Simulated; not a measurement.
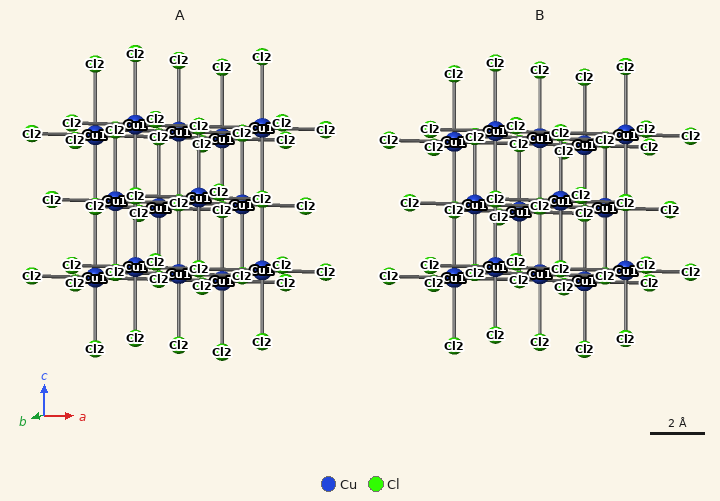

Two geometries of solid CuCl (built on the rocksalt type) at its r2SCAN-relaxed geometry: one is the relaxed structure, the other was perturbed away from it. The picture is a ball-and-stick view of the conventional cell (4 times the calculation's cell), seen from a free direction. Lengths and directions refer to the drawn axes.

Method: DFT, r2SCAN, plane waves, PAW. Set-up: plane-wave cutoff 500 eV; k-point mesh 8 × 8 × 8; occupations fixed; no spin polarisation.

> Which is the distorted one, and what does the distortion cost?

Structure A is the perturbed one. The cell is strained by +4.7 % along c and −2.5 % across it (volume −0.5 %). The atoms and the free axis were relaxed with r2SCAN under that strain, and this is a single point on that geometry. It costs 2.9 meV per atom. The pressure goes from 0.0 to 0.9 GPa. The principal stresses (compression positive) are 0.0 GPa along c and 1.4 GPa across it. All forces vanish by symmetry. Some distances before and after: Cl–Cu 2.541 → 2.477 to 2.660 Å. The space group (tolerance 0.01 Å) goes from Fm-3m (No. 225) to I4/mmm (No. 139).

Cost: of two timed runs behind this (r2SCAN single point; inputs of 2 atoms), the shorter needed 1.6 s of wall time and the longer 2.6 s, on 2 threads of Arm Neoverse V2. Launch command: `dft run input.yaml --threads 2 --pin off --max-ram 2211MiB --backend cpu --events-out ev --progress --plain --runs-dir out`. The hosts were shared, and the program was a development build.
